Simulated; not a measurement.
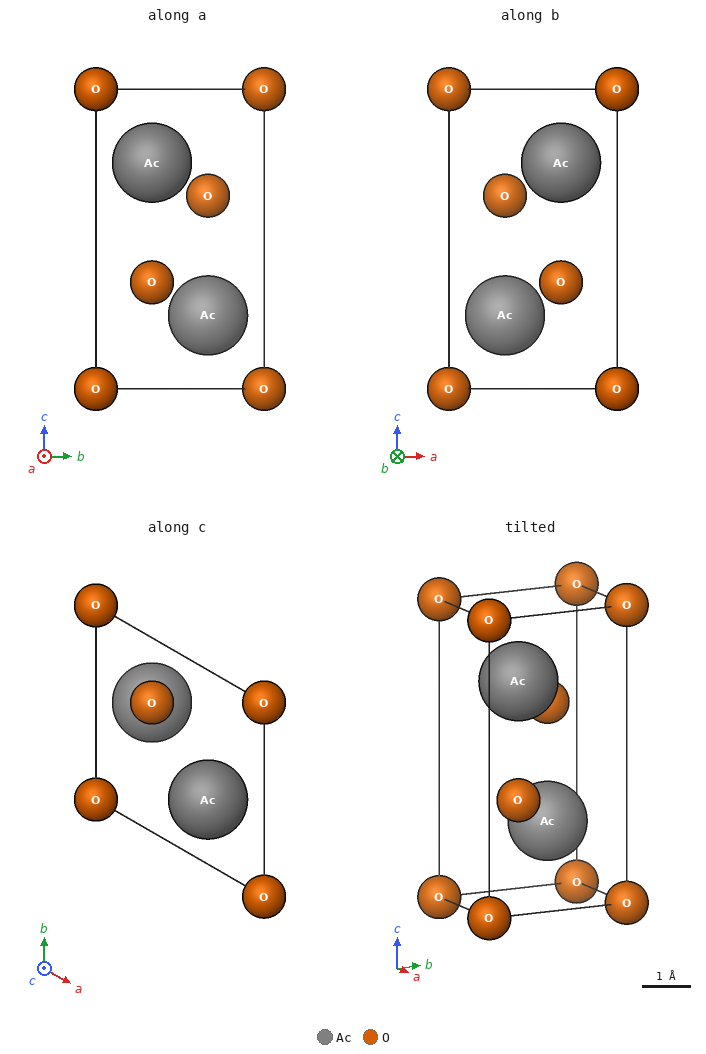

Spheres-only drawing of the structure, looking along the a axis, along the b axis, along the c axis and slightly off an axis. The conventional unit cell is outlined; an atom on or near a face, edge or corner is repeated at each equivalent position.

Lattice parameters: a = 4.0807 Å, b = 4.0807 Å, c = 6.3003 Å, α = 90.000°, β = 90.000°, γ = 120.000°.

Question: Transcribe the picture into a CIF with its space group and independent sites, with free fractional coordinates to two decimals.

Answer:
```cif
data_structure
_symmetry_space_group_name_H-M 'P -3 m 1'
_symmetry_Int_Tables_number 164
_cell_length_a 4.0807
_cell_length_b 4.0807
_cell_length_c 6.3003
_cell_angle_alpha 90.000
_cell_angle_beta 90.000
_cell_angle_gamma 120.000
_cell_volume 90.86
loop_
_atom_site_label
_atom_site_type_symbol
_atom_site_symmetry_multiplicity
_atom_site_Wyckoff_symbol
_atom_site_fract_x
_atom_site_fract_y
_atom_site_fract_z
_atom_site_occupancy
Ac1 Ac 2 d 0.3333 0.6667 0.25 1
O1 O 1 a 0.00 0.00 0.00 1
O2 O 2 d 0.3333 0.6667 0.64 1
```

Source of the structure: a structure type known for this compound. It was relaxed at fixed volume with DFT PBE, spin-orbit coupling, plane waves, PAW.

The PBE fixed-volume relaxation with spin-orbit coupling behind this (5 atoms in its input) took 1.9 min on 8 threads (processor not recorded). The program was a development build.
